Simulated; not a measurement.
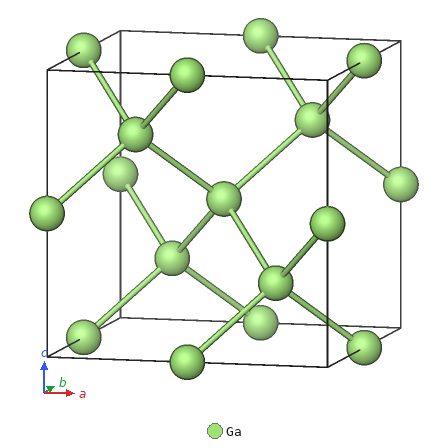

System: Ga, space group Fd-3m (No. 227). The picture shows the conventional cell.

The given structure:
```xyz
2
Lattice="0.0000 2.8787 2.8787 2.8787 0.0000 2.8787 2.8787 2.8787 0.0000" Properties=species:S:1:pos:R:3 pbc="T T T"
Ga    0.7197    0.7197    0.7197
Ga    5.0378    5.0378    5.0378
```

How it was computed, with an electronic-structure code: plane-wave DFT, scalar-relativistic PAW made under PBE with cores redone for the functional, no dispersion; the given relaxed cell is scaled uniformly, energy at zero smearing counts from the unscaled cell, pressure at the given Fermi-Dirac smearing is positive in compression. Level: PBEsol, no spin polarisation.

```csv
setting,value
wave cutoff,420 eV
smearing width,0.1 eV
k mesh,11×11×11
```

V(given) is 23.86 Å³/atom.

Describe the result: the energy change per atom and pressure against V/V(given). The V/V(given) takes the values 0.88, 0.92, 0.96, 1.00, 1.04, 1.08, 1.12.

A third-order Birch–Murnaghan fit gives V0 = 23.79 Å³/atom, B0 = 43.7 GPa and B′ = 5.3. The energy change per atom is 58.33 meV at V/V(given) 0.88 and 38.45 meV at 1.12; the lowest computed point is at V/V(given) 1.00 (0.00 meV). The pressure falls from 7.61 GPa at V/V(given) 0.88 to −3.68 GPa at 1.12, and changes sign near 1.00.

```csv
V/V(given),energy change per atom (meV),pressure (GPa)
0.88,58.33,7.61
0.92,23.10,4.44
0.96,4.87,1.93
1.00,0.00,-0.04
1.04,5.45,-1.57
1.08,18.87,-2.75
1.12,38.45,-3.68
```

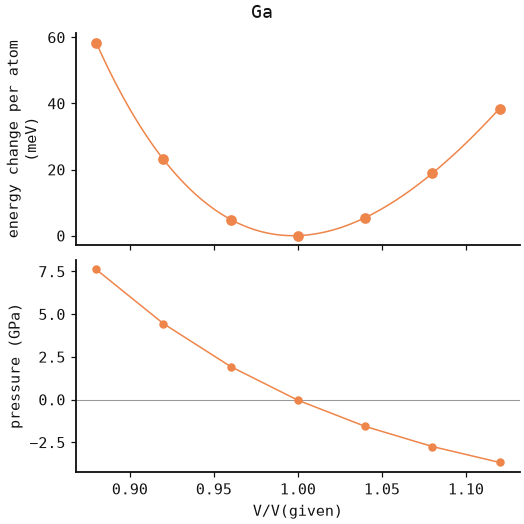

Run times: 7 timed runs behind this (PBEsol equation of state; inputs of 2 atoms) took 1.2 to 1.6 s of wall time each (median 1.3 s), on 2 threads of Arm Neoverse V1. The hosts were shared, and the program was a development build.
